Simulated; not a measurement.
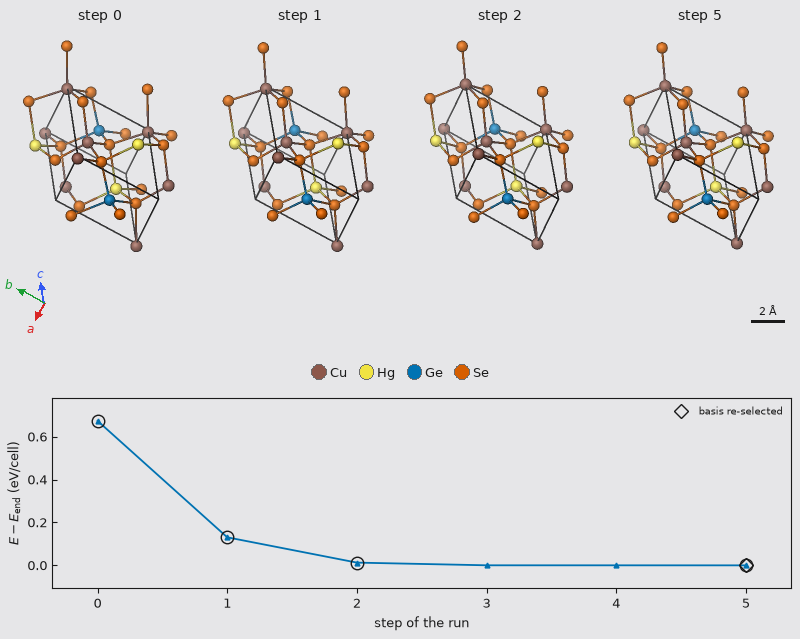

Frames of a relaxation of crystalline Cu2HgGeSe4 (built on the kesterite type), marked on the history of the run. A ball-and-stick model of the cell of the calculation, reduced to other axes, seen from a free direction. Lengths and directions refer to the drawn axes.

Case: shaken.

Level of theory: DFT, PBEsol, plane waves, PAW.

The input:
```yaml
crystal:
  lattice:
    - [-2.8617085591, 2.8618104118, 5.8879622754]
    - [2.7440240796, -2.7103568559, 5.7544351743]
    - [2.8601964516, 2.7088447483, -5.812821821]
  atoms:
    - { symbol: Cu, position: [-0.0368489582, -0.0172659446, -0.0444730407] }
    - { symbol: Cu, position: [0.7646729121, 0.2482451905, 0.5111058366] }
    - { symbol: Hg, position: [0.2358609874, 0.7324223361, 0.4909512828] }
    - { symbol: Ge, position: [0.5151129826, 0.4742173042, -0.0112552455] }
    - { symbol: Se, position: [0.1202579442, 0.652179049, 0.9902135274] }
    - { symbol: Se, position: [0.4153825641, 0.3464314847, 0.5022993911] }
    - { symbol: Se, position: [0.6610808934, 0.1585792306, 0.0809039816] }
    - { symbol: Se, position: [0.8551882816, 0.8702278926, 0.4943023469] }
kpoints:
  mp_grid: { grid: [4, 4, 4] }
hamiltonian:
  xc: pbesol
scf:
  occupations: { method: fermi_dirac, width: 0.05 }
relax:
  f_tol: 0.01
  cell: {}
  max_steps: 120
output:
  write_density: true
  write_potential: true
  elf: true
  volumetric_format: npy
```

Run as
```bash
dft run input.yaml --threads 4 --pin off --max-ram 4608MiB --backend cpu --events-out ev --progress --plain --runs-dir out
```

Describe the path.

Over 4 accepted moves (5 points after the start) the energy falls by 0.674 eV per cell of the calculation. The largest force component goes from 1.6 to 0.0061 eV/Å. The pressure goes from 1.84 to −0.03 GPa. At 1 point the geometry stayed and the basis and grid were re-selected for the new cell (energy shift of 0.2 meV per cell of the calculation at most each time). The largest moves relative to the cell, 0.22 Å, are those of Cu1 and Se5. Se5 goes along [1 −2 −2]. By element the largest moves are Se 0.22 Å, Cu 0.22 Å, Ge 0.14 Å, Hg 0.13 Å. The volume changes by +0.6 %, with a 5.571 → 5.658 Å (+1.6 %), b 5.605 → 5.660 Å (+1.0 %), c 6.927 → 6.971 Å (+0.6 %), α 67.2° → 66.1°, β 67.7° → 66.1°. Among the contacts that change: Cu1–Se6 2.701 → 2.403 Å, Ge4–Se5 2.633 → 2.436 Å, Cu2–Se7 2.184 → 2.371 Å, Cu1–Se5 2.246 → 2.403 Å. Bond angles that change, for instance: Se7–Cu1–Se8 122.8° → 108.5°, Cu1–Se7–Ge4 100.2° → 111.5°, Se5–Cu1–Se6 98.3° → 108.4°. The space group (tolerance 0.01 Å) goes from P1 (No. 1) to I-4 (No. 82). From step 0 to 1: Ge4 moves most (0.15 Å), volume +0.2 %, energy −0.543 eV per cell of the calculation. From step 1 to 2: Cu1 moves most (0.16 Å), volume +0.4 %, energy −0.118 eV per cell of the calculation. From step 2 to 5: Hg3 moves most (0.05 Å), energy −12.8 meV per cell of the calculation.

Timing: the PBEsol relaxation behind this (8 atoms in its input) took 4.2 min (wall time) on 4 threads of Intel Xeon at 2.5 GHz (Skylake/Cascade Lake), with a peak memory of 0.95 GiB. The host was shared, and the program was a development build.
